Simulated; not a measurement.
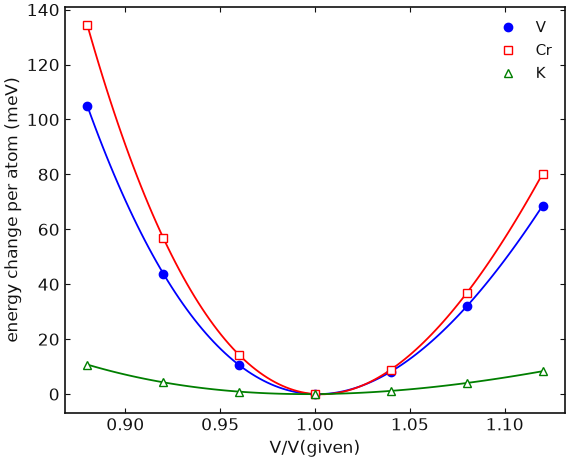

Plotted: energy change per atom against V/V(given), with one curve for each element, for Cr, K and V (all in space group Pm-3m (No. 221)).

How it was computed, with an electronic-structure code: plane-wave DFT, scalar-relativistic PAW made under PBE with cores redone for the functional, no dispersion; the given relaxed cell is scaled uniformly, energy at zero smearing counts from the unscaled cell, pressure at the given Fermi-Dirac smearing is positive in compression. Level: RPBE, no spin polarisation.

wave cutoff 420 eV; smearing width 0.1 eV.

Settings that differ: V: k mesh 14×14×14; Cr: k mesh 15×15×15; K: k mesh 8×8×8; V(given) differs: V 15.07 Å³/atom, Cr 13.10 Å³/atom, K 86.47 Å³/atom.

**Order the curves by fitted bulk modulus, smallest first.**

K 2, V 124, Cr 174 GPa.

Caveats: held non-magnetic: a magnetic state may lie lower (Cr).

Cost: 21 timed runs behind this (RPBE equation of state) needed 0.6 to 1.1 s of wall time each (median 0.85 s), on 2 threads of Arm Neoverse V1 (where recorded). Some hosts were shared, so the times are rough. The program was a development build.
